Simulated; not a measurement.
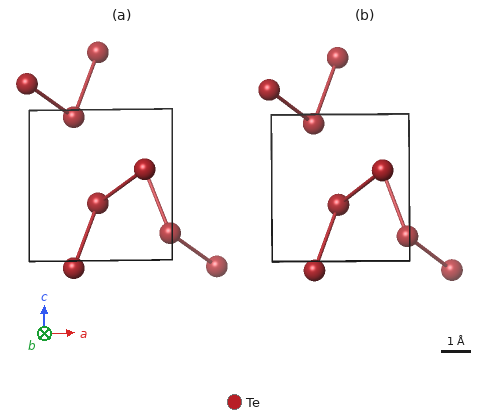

The structure of solid Te (built on the random type) before (left) and after (right) a relaxation, at one scale.

A ball-and-stick model of the cell of the calculation, seen along the b axis.

Case: random cell without symmetry.

These are results of an electronic-structure code, DFT PBE, scalar-relativistic, plane waves, PAW, not measurements. (plane-wave cutoff 420 eV; k-point mesh 8 × 8 × 8; occupations gaussian; smearing width 0.01 eV; no spin polarisation; cell and atoms relaxed; force threshold 0.01 eV/Å; at most 80 steps)

What changed between the two?

Over 7 accepted moves (11 points after the start) the energy falls by 1.9 meV per atom. The largest force component goes from 0.035 to 0.007 eV/Å. The pressure goes from −0.09 to −0.01 GPa. The line search rejected the trial steps at points 6, 7, 8 of the run, counted from 0. At 1 point the geometry stayed and the basis and grid were re-selected for the new cell (energy shift of 0.2 meV per atom at most each time). A Te atom moves most relative to the cell: 0.078 Å along [0 −2 3]. The volume changes by −4.5 %, with a 5.027 → 4.831 Å (−3.9 %), b 5.931 → 6.052 Å (+2.0 %), c 6.055 → 5.949 Å (−1.7 %), α 61.1° → 60.2°, β 89.3° → 89.9°. Near-neighbour distances that change, for instance: Te–Te 2.748 → 2.793 Å. The space group stays P1 (No. 1).

The PBE cell relaxation behind this (4 atoms in its input) took 8.1 min of wall time on 4 threads (processor not recorded). The program was a development build.
